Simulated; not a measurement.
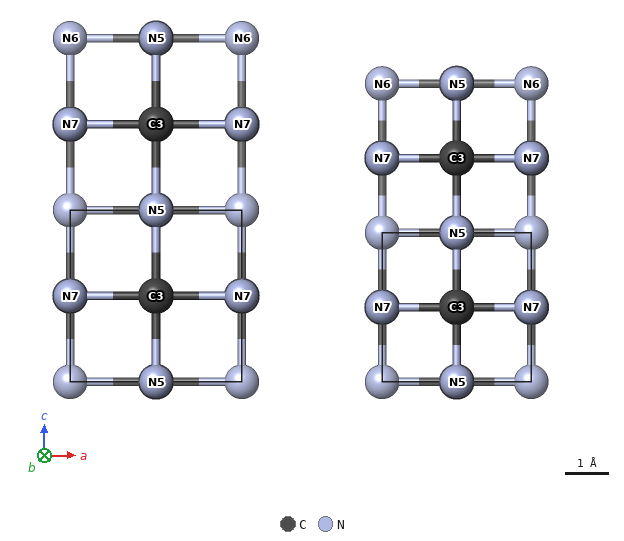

Two geometries of a crystal of C3N4 (a generated structure, set up in Pm-3m) (coarse preliminary run), drawn at one scale. One is the start of a relaxation, the other its converged end. Style: ball-and-stick. Shown: the cell of the calculation, repeated 1 × 1 × 2 with one cell outlined, along the b axis.

These are results of DFT PBE, scalar-relativistic, plane waves, PAW, not measurements. Set-up: plane-wave cutoff 420 eV; k-point mesh 4 × 4 × 4; occupations gaussian; smearing width 0.1 eV; no spin polarisation; cell and atoms relaxed; force threshold 0.04 eV/Å; at most 70 steps.

### Which one is relaxed?

The right one is the relaxed one. After 6 accepted moves (8 points after the start) the energy has fallen by 670 meV per atom. All forces vanish by symmetry, so only the cell relaxes. The pressure goes from −45.65 to −0.01 GPa. At 2 points the geometry stayed and the basis and grid were re-selected for the new cell (energy shift of 4.4 meV per atom at most each time). No atom moves by more than 0.005 Å relative to the cell. Cell: a = b = c 4.009 → 3.481 Å (−13.2 %). Volume −34.5 %. Among the contacts that change: C–N 2.004 → 1.741 Å. The space group stays Pm-3m (No. 221).

Limits of the set-up: the k-point mesh is coarse for a cell with partly filled bands.

Cost: the PBE cell relaxation behind this (7 atoms in its input) took 10 s (wall time) on one thread of Arm Neoverse V2, with a peak memory of 0.29 GiB. Launch command: `dft run input.yaml --threads 1 --pin off --max-ram 2048MiB --backend cpu --events-out ev --progress --plain --runs-dir out`. The host was shared with other jobs. The program was a development build.
